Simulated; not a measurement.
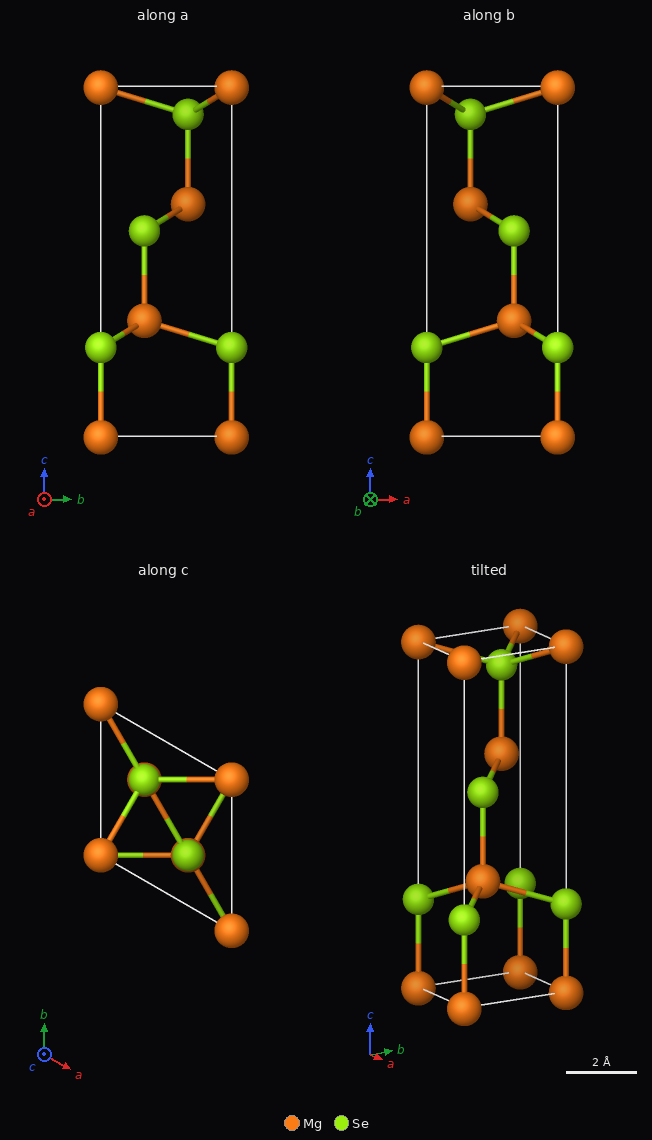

Ball-and-stick representation of a periodic structure, projected along the a axis, along the b axis, along the c axis and slightly off an axis. Atoms at the boundary of the conventional unit cell (the box) are drawn once for each face, edge or corner they touch.

Lattice parameters: a = 4.3436 Å, b = 4.3436 Å, c = 10.0522 Å, α = 90.000°, β = 90.000°, γ = 120.000°.

Express the structure as a CIF with its space group and independent sites, with free fractional coordinates to two decimals.

```cif
data_structure
_symmetry_space_group_name_H-M 'R 3 m :H'
_symmetry_Int_Tables_number 160
_cell_length_a 4.3436
_cell_length_b 4.3436
_cell_length_c 10.0522
_cell_angle_alpha 90.000
_cell_angle_beta 90.000
_cell_angle_gamma 120.000
_cell_volume 164.24
loop_
_atom_site_label
_atom_site_type_symbol
_atom_site_symmetry_multiplicity
_atom_site_Wyckoff_symbol
_atom_site_fract_x
_atom_site_fract_y
_atom_site_fract_z
_atom_site_occupancy
Mg1 Mg 3 a 0.3333 0.6667 0.66 1
Se1 Se 3 a 0.3333 0.6667 0.92 1
```

The structure was taken from a structure type filled with these elements by a generator (whether the compound takes this form wasn't checked). The cell was then strained or its atoms displaced on purpose. The program was used for an electronic-structure calculation on it.

Cost: the r2SCAN single point behind this (2 atoms in its input) needed 4.6 s (wall time) on 4 threads (processor not recorded). The program was a development build.
